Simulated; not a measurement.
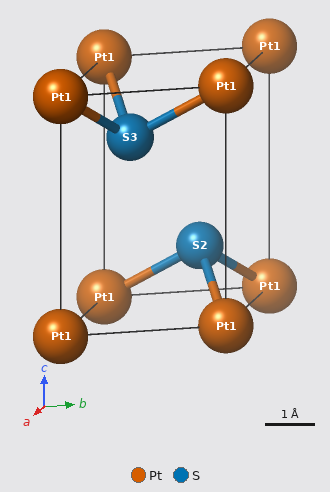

**Figure 1.** The structure as given in the input (ball-and-stick view of the cell of the calculation, seen slightly off an axis; atoms are numbered from 1 in the order of the input). An atom can appear more than once, as a periodic image. Near neighbours in the periodic cell (some may lie outside the picture): Pt has 6 S at 2.39 Å; S has 3 Pt at 2.39 Å.

## What a change does: single-point calculation on PtS2

System: PtS2 (P-3m1, 3 atoms in the cell).
Method of run 1: DFT, r2SCAN, plane waves, PAW, no spin polarisation.

The structure was built on a prototype by a generator. The geometry comes from this level: r2scan-rvv10. Text and figures count atoms from 1; the logs count them from 0 in places.

**Input file, run 1**
```yaml
crystal:
  lattice:
    - [3.5526415803, 0.0, 0.0]
    - [-1.7763207902, 3.0766778591, 0.0]
    - [0.0, 0.0, 5.122711045]
  atoms:
    - { symbol: Pt, position: [0.0, 0.0, 0.0] }
    - { symbol: S, position: [0.3333333333, 0.6666666667, 0.2392599773] }
    - { symbol: S, position: [0.6666666667, 0.3333333333, 0.7607400227] }
kpoints:
  mp_grid: { grid: [6, 6, 4] }
hamiltonian:
  xc: r2scan
scf:
  occupations: { method: fixed }
  n_extra_bands: 4
output:
  forces: true
  stress: true
  eigenvalues: true
```

Command:
```bash
dft run input.yaml --threads 4 --pin off --max-ram 3686MiB --backend cpu --events-out ev --progress --plain --runs-dir out
```

Hardware: 4 threads of Arm Neoverse N1, 98 GiB of memory available, shared host.

**Output, shortened to warnings, some set-up lines, iterations and results (run 1)**
```
Basis set: ecut = 500 eV, 1459 PW (Γ), exchange–correlation on 108×108×160 points (64 copies of the dense FFT grid, shifted against one another)
Symmetry: 12 space group operations
k-points: 24 of 144
Initial density: superposition of atomic densities (neutral atoms: chi_scale 0, normalization atom), corrected by the library's trained network
[...]
SCF iter   1: F=—  HF=-14349.711039 eV  |F-HF|=—  |Δ(HF+E_count)|=         —  Δρ=8.68e-3  dr2=3.86e-2  dr2_τ=8.50e-2  ethr=1.77e-3  ⟨swp⟩=4.9  Hψ=2030  notcnv=0  defer=48
SCF iter   2: F=—  HF=-14349.744925 eV  |F-HF|=—  |Δ(HF+E_count)|=   3.39e-2  Δρ=5.12e-3  dr2=5.40e-3  dr2_τ=2.35e-3  ethr=1.29e-4  ⟨swp⟩=2.2  Hψ=915  notcnv=0  defer=48
SCF iter   3: F=—  HF=-14349.745701 eV  |F-HF|=—  |Δ(HF+E_count)|=   7.76e-4  Δρ=2.83e-3  dr2=1.48e-3  dr2_τ=1.02e-4  ethr=1.80e-5  ⟨swp⟩=2.0  Hψ=504  notcnv=0  defer=48
SCF iter   4: F=—  HF=-14349.746166 eV  |F-HF|=—  |Δ(HF+E_count)|=   4.66e-4  Δρ=2.68e-4  dr2=2.50e-5  dr2_τ=2.29e-6  ethr=4.93e-6  ⟨swp⟩=3.0  Hψ=768  notcnv=0  defer=48
SCF iter   5: F=—  HF=-14349.746172 eV  |F-HF|=—  |Δ(HF+E_count)|=   5.55e-6  Δρ=6.04e-5  dr2=2.26e-6  dr2_τ=2.29e-7  ethr=8.35e-8  ⟨swp⟩=2.7  Hψ=853  notcnv=0  defer=1
SCF iter   6: F=-14349.746173 eV  HF=-14349.746173 eV  |F-HF|=4.82e-8  |Δ(HF+E_count)|=   8.16e-7  Δρ=1.17e-5  dr2=7.09e-8  dr2_τ=5.18e-9  ethr=3.33e-10  ⟨swp⟩=5.7  Hψ=2639  …
SCF 1 converged in 6 iterations: F = -14349.746173 eV  dr2 = 7.09e-8
SCF converged after 6 iterations
Free energy (F): -14349.746173 eV
Harris-Foulkes:  -14349.746173 eV  (|F-HF|=4.82e-8)
Internal energy: -14349.746173 eV  (E = F + TS)
E sigma→0 (E₀):  -14349.746173 eV
Fermi energy:    10.358661 eV
--- Per-component energies (eV) ---
  E_band       = -351.115116
  E_kinetic    = 849.654912
  E_local      = -3113.584506  (includes V_loc(G=0)·N_el)
  E_nonlocal   = 256.733515
  E_hartree    = 1229.482791
  E_xc         = -433.495520
  E_vxc        = -526.541222  (∫ρ·V_xc dr)
  E_paw        = -10697.902080  (= ΣΔE_a)
  E_vpaw       = -306.781744  (= ΣTr[D̂ρ^β])
  E_aug_tail   = 0.000159  (compensation charges beyond the density's cutoff)
  E_vtau       = 30.438327  (kinetic-family band-sum trace: ∫τ·v_τ [+ j·A + Jᵃ·Aᵃ] dr)
  E_ewald      = -2440.184416
  E_core_change = -0.451028  (= ΣΔE_core)
  E_smearing   = -0.000000  (= −TS)
  E_closure    = -0.000000  (closes the sum)
  Σ components = -14349.746173   (vs F -14349.746173, Δ=0.00e0)
--- Forces (eV/Å), atoms counted from 1 ---
  atom   1  Pt     0.00000000     0.00000000     0.00000000
  atom   2  S      0.00000000     0.00000000    -0.04338537
  atom   3  S     -0.00000000    -0.00000000     0.04338537
  max |Σ_I F_I| component: 1.39e-17 eV/Å
--- Stress (GPa, compression-positive) ---
        1.286597      -0.000000       0.000000
       -0.000000       1.286597       0.000000
        0.000000       0.000000       1.391902
  P = ⅓ Tr σ = 1.3217 GPa (13.217 kbar)
```

Run 2 used a changed input.

**The two runs side by side**

```csv
quantity,run 1,run 2
outcome,converged,converged
free energy per atom (eV),−4783.2487,−4783.2696
gap on the mesh (eV),0.99,1.01
pressure (GPa),1.32,0.97
largest force (eV/Å),0.043,0.198
SCF iterations,6,6
irreducible k-points,24,7
plane waves at Γ,1459,1459
wall time (shared host),2.3 s,1.4 s
```

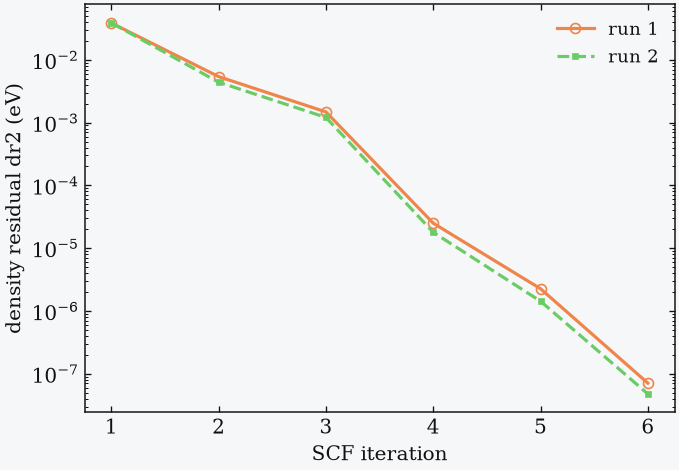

**Figure 2.** Convergence of the two runs: density residual dr2 against the SCF iteration. Run 1 takes 6 iterations in all, and run 2 takes 6.

Which change of the input explains these differences?

The change (lines with − go, lines with + come):
```diff
-  mp_grid: { grid: [6, 6, 4] }
+  mp_grid: { grid: [3, 3, 3] }
```

The free energy of run 2 is 20.9 meV per atom lower, which measures how much it depends on this numerical setting. The pressure goes from 1.32 to 0.97 GPa. The largest force goes from 0.043 to 0.198 eV/Å. The number of SCF iterations is the same. The irreducible k-points go from 24 to 7.

**Output, shortened to warnings, some set-up lines, iterations and results (run 2)**
```
Basis set: ecut = 500 eV, 1459 PW (Γ), exchange–correlation on 108×108×160 points (64 copies of the dense FFT grid, shifted against one another)
Symmetry: 12 space group operations
k-points: 7 of 27
Initial density: superposition of atomic densities (neutral atoms: chi_scale 0, normalization atom), corrected by the library's trained network
[...]
SCF iter   1: F=—  HF=-14349.774540 eV  |F-HF|=—  |Δ(HF+E_count)|=         —  Δρ=8.28e-3  dr2=3.88e-2  dr2_τ=8.40e-2  ethr=1.77e-3  ⟨swp⟩=4.9  Hψ=594  notcnv=0  defer=14
SCF iter   2: F=—  HF=-14349.807480 eV  |F-HF|=—  |Δ(HF+E_count)|=   3.29e-2  Δρ=4.85e-3  dr2=4.40e-3  dr2_τ=2.35e-3  ethr=1.29e-4  ⟨swp⟩=2.3  Hψ=271  notcnv=0  defer=14
SCF iter   3: F=—  HF=-14349.808373 eV  |F-HF|=—  |Δ(HF+E_count)|=   8.93e-4  Δρ=2.73e-3  dr2=1.21e-3  dr2_τ=9.14e-5  ethr=1.47e-5  ⟨swp⟩=2.3  Hψ=159  notcnv=0  defer=14
SCF iter   4: F=—  HF=-14349.808941 eV  |F-HF|=—  |Δ(HF+E_count)|=   5.68e-4  Δρ=2.24e-4  dr2=1.79e-5  dr2_τ=1.91e-6  ethr=4.03e-6  ⟨swp⟩=2.9  Hψ=227  notcnv=0  defer=14
SCF iter   5: F=—  HF=-14349.808948 eV  |F-HF|=—  |Δ(HF+E_count)|=   7.10e-6  Δρ=5.04e-5  dr2=1.43e-6  dr2_τ=1.52e-7  ethr=5.96e-8  ⟨swp⟩=2.7  Hψ=235  notcnv=0
SCF iter   6: F=-14349.808948 eV  HF=-14349.808948 eV  |F-HF|=1.66e-8  |Δ(HF+E_count)|=   4.27e-7  Δρ=9.14e-6  dr2=4.77e-8  dr2_τ=3.39e-9  ethr=3.33e-10  ⟨swp⟩=5.3  Hψ=736  …
SCF 1 converged in 6 iterations: F = -14349.808948 eV  dr2 = 4.77e-8
SCF converged after 6 iterations
Free energy (F): -14349.808948 eV
Harris-Foulkes:  -14349.808948 eV  (|F-HF|=1.66e-8)
Internal energy: -14349.808948 eV  (E = F + TS)
E sigma→0 (E₀):  -14349.808948 eV
Fermi energy:    10.346150 eV
--- Per-component energies (eV) ---
  E_band       = -351.184402
  E_kinetic    = 849.466644
  E_local      = -3113.435226  (includes V_loc(G=0)·N_el)
  E_nonlocal   = 256.665136
  E_hartree    = 1229.469780
  E_xc         = -433.473993
  E_vxc        = -526.527333  (∫ρ·V_xc dr)
  E_paw        = -10697.866003  (= ΣΔE_a)
  E_vpaw       = -306.734697  (= ΣTr[D̂ρ^β])
  E_aug_tail   = 0.000159  (compensation charges beyond the density's cutoff)
  E_vtau       = 30.446606  (kinetic-family band-sum trace: ∫τ·v_τ [+ j·A + Jᵃ·Aᵃ] dr)
  E_ewald      = -2440.184416
  E_core_change = -0.451028  (= ΣΔE_core)
  E_smearing   = -0.000000  (= −TS)
  E_closure    = 0.000000  (closes the sum)
  Σ components = -14349.808948   (vs F -14349.808948, Δ=0.00e0)
--- Forces (eV/Å), atoms counted from 1 ---
  atom   1  Pt     0.00000000     0.00000000     0.00000000
  atom   2  S      0.00000000     0.00000000    -0.19835997
  atom   3  S      0.00000000    -0.00000000     0.19835997
  max |Σ_I F_I| component: 8.33e-17 eV/Å
--- Stress (GPa, compression-positive) ---
        0.798603      -0.000000       0.000000
       -0.000000       0.798603       0.000000
        0.000000       0.000000       1.306563
  P = ⅓ Tr σ = 0.9679 GPa (9.679 kbar)
```

For both runs: Spin–orbit coupling is left out, which matters for Pt. For run 2: The mesh needn't hold the band edges, so the true gap of this method can differ. The k-point mesh may be coarse for a cell of this size, so the results may not be converged.
